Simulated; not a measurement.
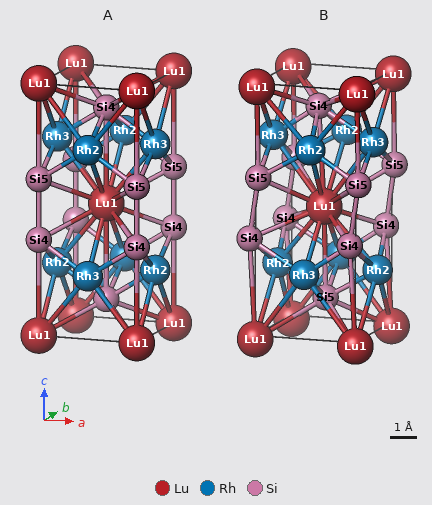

Two geometries of crystalline LuSi₂Rh₂ (built on the ThCr2Si2 type): one is the relaxed structure, the other was perturbed away from it. A ball-and-stick model of the conventional cell (2 times the calculation's cell), seen slightly off an axis. Lengths and directions refer to the drawn axes.

These are results of DFT PBE, scalar-relativistic, plane waves, PAW, not measurements. Set-up: plane-wave cutoff 420 eV; k-point mesh 10 × 10 × 10; occupations gaussian; smearing width 0.05 eV; no spin polarisation.

### Which is the distorted one, and what does the distortion cost?

Structure B is the perturbed one. The cell is strained by +2.6 % roughly along [3 −1 0], +0.3 % along [0 2 1], −0.8 % along [1 3 −1] (volume +2.0 %) and atoms are displaced by up to 0.28 Å (root mean square over those that move 0.18 Å) relative to the cell: Lu1 0.18 Å roughly along [1 −3 −1], Rh2 0.17 Å roughly along [1 1 0], Si4 0.28 Å along [−3 1 0]. No relaxation follows. The energy rises by 162 meV per atom. Pressure: 0.0 GPa before, 1.3 GPa after. The principal stresses (compression positive) are 4.2 GPa along [3 3 1], 0.4 GPa roughly along [3 −2 −1], −0.6 GPa roughly along [0 2 −1]. The largest force is 3 eV/Å, on Si4, roughly along [3 −1 0]. The forces mostly point back along the displacements (cosine −0.90). It is metallic before and after. Near-neighbour distances before and after: Lu–Si 3.089 → 2.724 to 3.461 Å, Lu–Rh 3.194 → 3.023 to 3.421 Å, Rh–Si 2.391 → 2.218 to 2.609 Å, Lu–Si 3.764 → 3.595 to 3.906 Å. The space group (tolerance 0.01 Å) goes from I4/mmm (No. 139) to P1 (No. 1).

Wall time of the runs with 5 atoms in the input: PBE cell relaxation, 42 s; PBE single point, 59 s. They ran on 4 threads of Arm Neoverse V2. Launch command: `dft run input.yaml --threads 4 --pin off --max-ram 7168MiB --backend cpu --events-out ev --progress --plain --runs-dir out`. This isn't a like-for-like benchmark. The hosts were shared, and the program was a development build.
